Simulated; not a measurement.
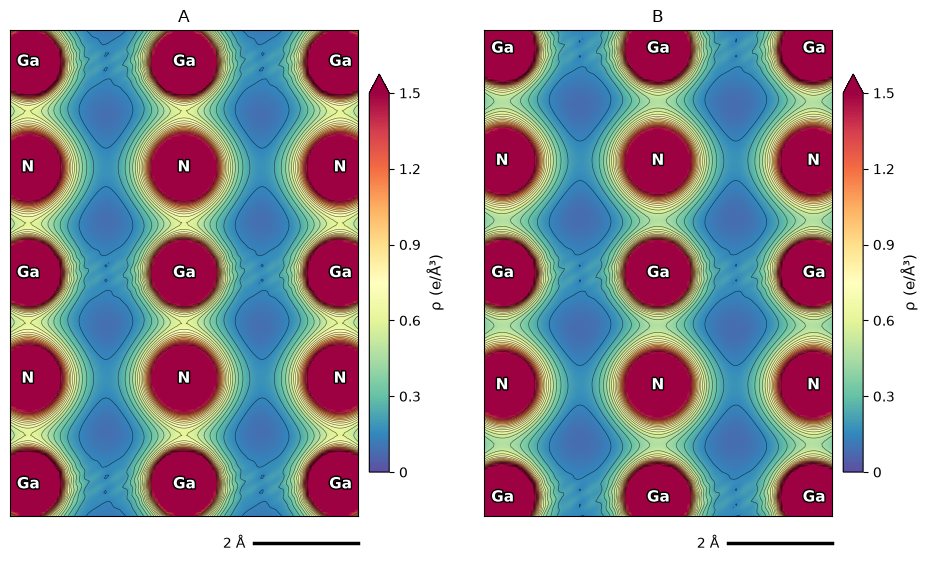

GaN. The valence charge density (pseudo) of two cells that differ in size and shape, on the (101̄) plane of each (indices in the axes of the calculation cell), at one length scale and on one colour scale: B has 9.6 Å³ an atom and A 9.0.

Space group I4/mmm; started from the rocksalt prototype, which need not be the ambient phase.

Computed with DFT, r2SCAN with spin-orbit coupling, plane waves, PAW.

Q: What does the compression do to the bonding and the properties?

A: From the larger cell to the smaller, one Ga–N contact goes from 2.15 to 2.02 Å, and the density at its midpoint from 0.48 to 0.62 e/Å³; the pressure goes from −4.3 to 13 GPa; the Kohn–Sham gap goes from 0.79 eV to 1.1 eV.

Run times: of two timed runs behind this (inputs of 2 atoms), the shorter took 9.7 s of wall time and the longer 21 s, on one NVIDIA H100 GPU, with 2 threads of AMD EPYC 7R13 (Zen 3). The hosts were shared with other jobs. The program was a development build.
